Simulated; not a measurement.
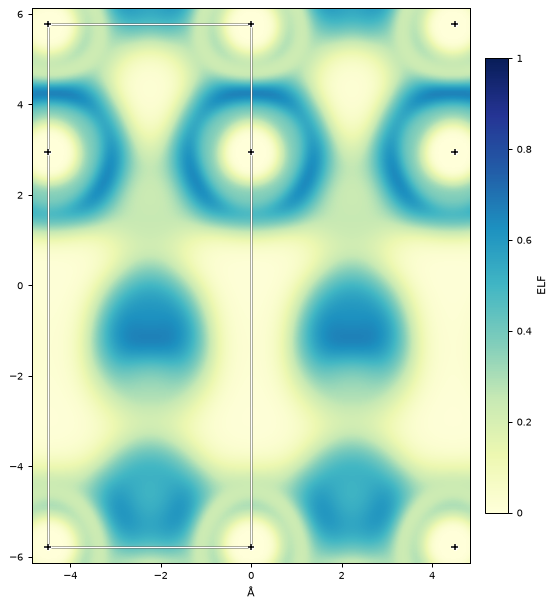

The ELF on a plane through atoms (crosses mark nuclei in the plane).

Level of theory: DFT, PBE, plane waves, PAW.

Candidates:
A. Ge, a = 4.00 Å, b = 4.00 Å, c = 6.72 Å, α = 90.00°, β = 90.00°, γ = 120.00°. Space group P6₃/mmc; started from the lonsdaleite (2H) prototype, which need not be the ambient phase; changed on purpose from its base cell (uniaxial z strain +2.0%).
B. InSb, a = 4.50 Å, b = 4.50 Å, c = 11.56 Å, α = 90.00°, β = 90.00°, γ = 120.00°. Space group R3m; started from the zincblende prototype, which need not be the ambient phase; changed on purpose from its base cell (epitaxial 111 strain -3.0%); computed pressure about 4 GPa in this cell.

Which system is this?

Answer. Candidate B: InSb on the (010) plane of the conventional cell, which holds In and Sb.

Timing: of two timed runs behind this (PBE single point; inputs of 2 to 4 atoms), the shorter needed 2.1 s of wall time and the longer 3.6 s, on 2 threads of AMD EPYC 7R13 (Zen 3). The hosts were shared with other jobs. The program was a development build.
